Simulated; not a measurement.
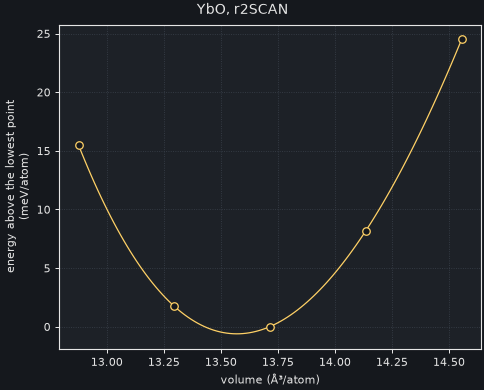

The picture above shows the energy above the lowest point against volume for YbO, space group Fm-3m (No. 225) (one of a set of cubic test structures, which need not be the stable phase).

Method: equation of state of a cubic crystal from periodic Kohn-Sham density functional theory without spin, third-order Birch-Murnaghan fit to the free energies; pressure corrected for the finite basis (development build). Level: r2SCAN.

- structure type: rock salt
- atoms in cell: 2
- space group number: 225
- lattice centring: face-centred primitive
- k mesh: 12×12×12
- occupation method: Fermi–Dirac
- occupation width: 0.1 eV
- wave cutoff: 700 eV
- datasets: hard PAW
- density tolerance: 1e−09 eV
- bands: 24
- density cutoff ratio: 4
- search for lower states: default
- xc grid level: 2

From this curve and the settings, what does the calculation give for the pressure at the same points?

The pressure falls from 7.8 GPa at volume 12.88 Å³/atom to −7.6 GPa at 14.56 Å³/atom, and changes sign near 13.58 Å³/atom.

| volume (Å³/atom) | pressure (GPa) |
| --- | --- |
| 12.88 | 7.8 |
| 13.30 | 2.8 |
| 13.72 | −1.4 |
| 14.14 | −4.8 |
| 14.56 | −7.6 |

Note: modest k-mesh, values are not fully converged in k; open f shell, state may not be the lowest; pseudopotentials made with PBE, not this functional.
